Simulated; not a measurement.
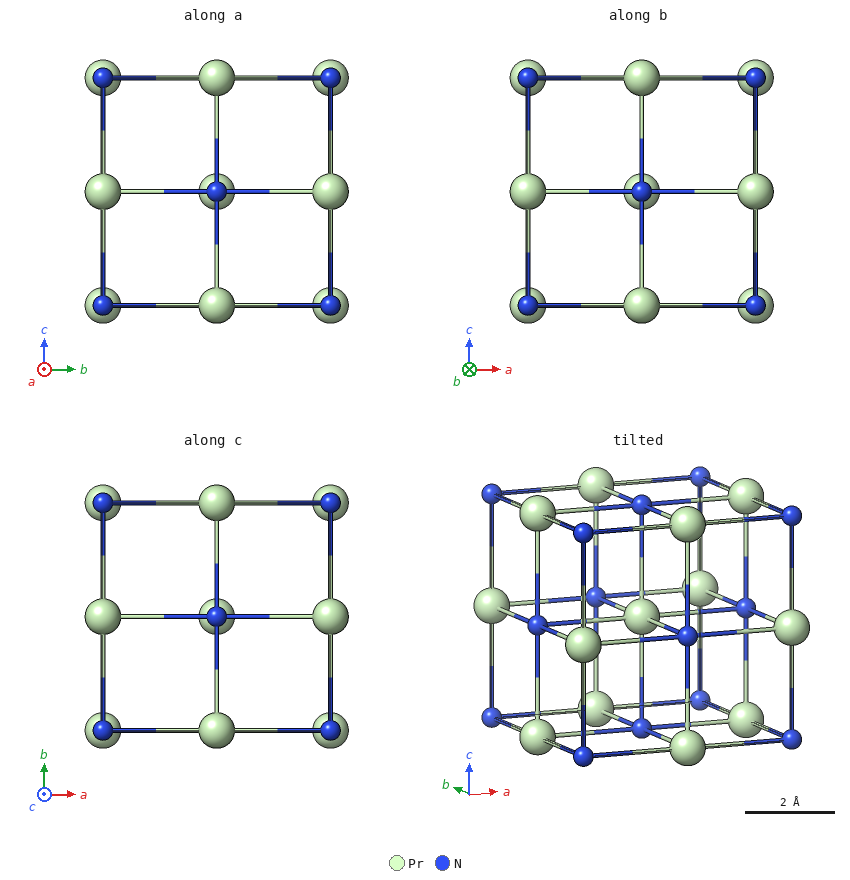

Structure drawing (ball-and-stick), viewed along the a axis, along the b axis, along the c axis and slightly off an axis. The wireframe shows the conventional unit cell.

Lattice parameters: a = 5.130 Å, b = 5.130 Å, c = 5.130 Å, α = 90.00°, β = 90.00°, γ = 90.00°. Put a along x and b in the xy plane.

### Record the structure as a POSCAR file.

```
Pr N
1.0
     5.130    0.000    0.000
     0.000    5.130    0.000
     0.000    0.000    5.130
Pr N
4 4
Direct
  0.5000 0.0000 0.0000
  0.5000 0.5000 0.5000
  0.0000 0.0000 0.5000
  0.0000 0.5000 0.0000
  0.0000 0.0000 0.0000
  0.0000 0.5000 0.5000
  0.5000 0.0000 0.5000
  0.5000 0.5000 0.0000
```

The starting point was a structure type known for this compound. The cell was then strained or its atoms displaced on purpose. A calculation with the program used it as input.

At this level of theory the run's own cell isn't at rest (compressed, at 6 GPa), so its distances can differ from those at equilibrium, the more so the softer the solid.

The PBE+U single point behind this (2 atoms in its input) took 12 s of wall time on 2 threads of Arm Neoverse V1, with a peak memory of 0.43 GiB. The host was shared, so the time is rough. The program was a development build.
